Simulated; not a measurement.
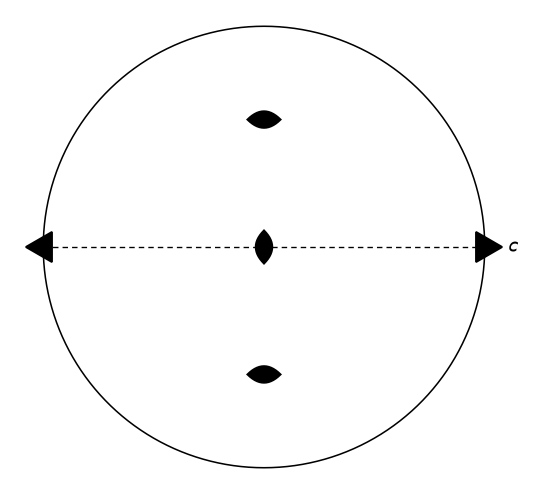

Stereographic projection: heavy lines are mirror planes (a heavy rim: a mirror in the plane of the page); lens, triangle, square and hexagon are 2-, 3-, 4- and 6-fold axes, a lens in an open square is −4, a triangle in an open hexagon −6; thin dashed diameters join the ends of axes that lie in the page; a small open circle marks inversion. The a axis points at the viewer. Computed from the symmetry operations of a computed or model structure of composition Be, which need not be its known form.

Question: Name the crystal class.

Answer: 32 (D3), order 6, trigonal system: one threefold axis, three twofold axes.

Question: Which physical properties does it allow?

Answer: It is not centrosymmetric; not polar, but piezoelectricity is allowed; it has proper rotations alone, so the crystal is chiral.

Run time: the PBE cell relaxation behind this (8 atoms in its input) needed 14 s (wall time) on 4 threads of Arm Neoverse V2, with a peak memory of 0.49 GiB. The host was shared, and the program was a development build.
